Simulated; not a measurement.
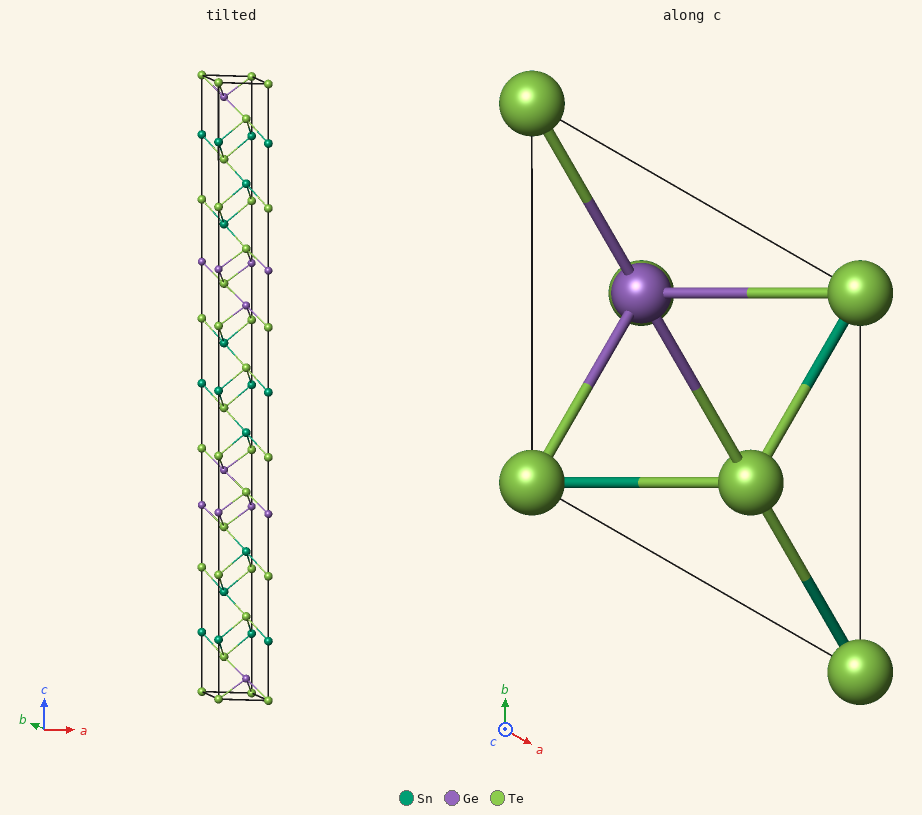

Structure drawing (ball-and-stick), viewed slightly off an axis and along the c axis. The conventional unit cell is outlined; an atom on or near a face, edge or corner is repeated at each equivalent position. Cell: a = 4.41 Å, b = 4.41 Å, c = 54.35 Å, α = 90.00°, β = 90.00°, γ = 120.00°.

Source of the structure: a structure type filled with these elements by a generator (whether the compound takes this form wasn't checked). Earlier steps of the study, as a rule a relaxation of our own, may have changed the cell and positions, so they can lie some per cent off the listed ones. The program was used for an electronic-structure calculation on it.

> Characterise what is shown.

The compound is Sn3Ge2Te5. Space group R-3m (No. 166), lattice rhombohedral (trigonal R). With Z = 3, the cell contains 9 Sn, 6 Ge, 15 Te. The neighbours of Sn are six Te in an octahedral arrangement at about 3.2 Å. Each Ge atom is coordinated by six Te in an octahedral arrangement at about 3.0 Å. Te takes three kinds of site: 6c with three Sn and three Ge in an octahedral arrangement (about 3.2 Å to Sn, 3.0 Å to Ge); 6c with six Sn in an octahedral arrangement at about 3.2 Å; 3a with six Ge in an octahedral arrangement at about 3.0 Å. The bonds build a three-dimensional framework.

The calculation used DFT r2SCAN, scalar-relativistic, plane waves, PAW, with a 500 eV plane-wave basis, k-points about 0.14 Å⁻¹ apart, Gaussian smearing of 0.1 eV, no spin polarisation.

> What is the band gap, if any?

A semiconductor at this level, with a gap of 0.10 eV, direct.

> Give the Bader charge of each element.

Sn +0.69 e; Ge +0.46 e; Te -0.69 to -0.46 e.

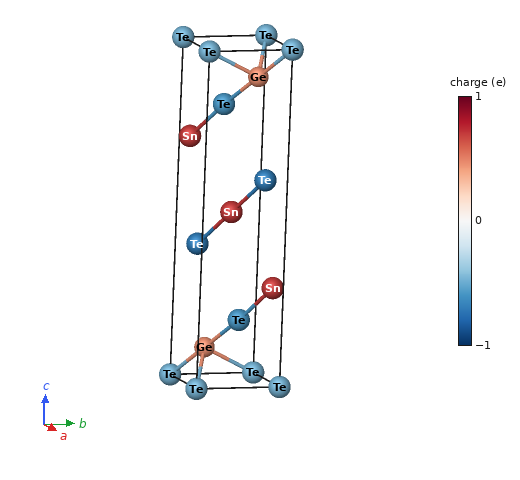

The atoms coloured by those charges. The run's cell of 10 atoms is drawn in a reduced setting, so axes and origin can differ from the first picture.

> Is this the optimised geometry for these settings?

No. The largest force is 0.05 eV/Å, on Te. The pressure is -0.9 GPa, so the cell would contract.

Timing: the r2SCAN single point behind this (10 atoms in its input) took 4.7 min of wall time on 4 threads of Intel Xeon 6975P-C (Granite Rapids), with a peak memory of 7.8 GiB. Launch command: `dft run input.yaml --threads 4 --pin off --max-ram 8192MiB --backend cpu --events-out ev --progress --plain --runs-dir out`. The host was shared with other jobs. The program was a development build.
